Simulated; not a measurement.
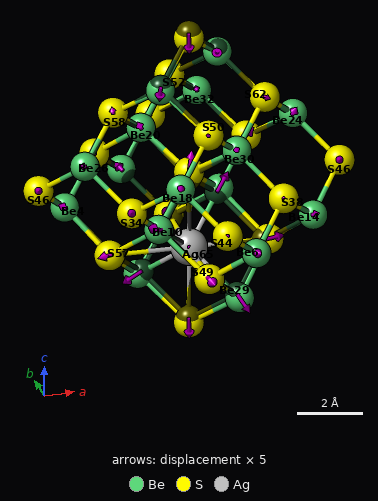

A relaxation of a defect cell of composition Be32S32Ag. The starting structure is drawn faded, the final one solid; purple arrows show the displacements, magnified 5 times.

The picture is a ball-and-stick view of the atoms within 5.0 Å of the atom that moves most (axes of the cell of the calculation (origin shifted)), seen from a free direction.

The calculation used DFT, PBEsol, PAW, plane waves. Settings: plane-wave cutoff 420 eV; k-point mesh 1 × 1 × 1; mesh shifted by (0.25, 0.25, 0.25); collinear spin; atoms relaxed in a fixed cell; force threshold 0.03 eV/Å; at most 80 steps.

What happened in the run?

Answer. After 3 accepted moves (4 points after the start) the energy has fallen by 2.132 eV per cell of the calculation. Largest force component: 2.7 eV/Å at the start, 0.019 eV/Å at the end. 1 step only repeated the SCF at the same geometry. The atom that moves furthest is an S atom (0.18 Å roughly along [1 1 3]). By element the largest moves are S 0.18 Å, Be 0.18 Å, Ag 0.02 Å. The cell doesn't change. Some distances before and after: Be–S 2.037 → 2.249 Å, Be–S 2.072 → 2.249 Å, Ag–Be 2.093 → 2.264 Å, Ag–S 2.390 → 2.559 Å. Among the angles between lasting bonds that change: Be–S–Be 108.5° → 114.3°, S–Be–S 111.3° → 107.0°, Be–S–Be 111.4° → 107.5°. Cost: 28 s on 8 threads of Intel(R) Xeon(R) 6975P-C, peak memory 2.3 GiB.
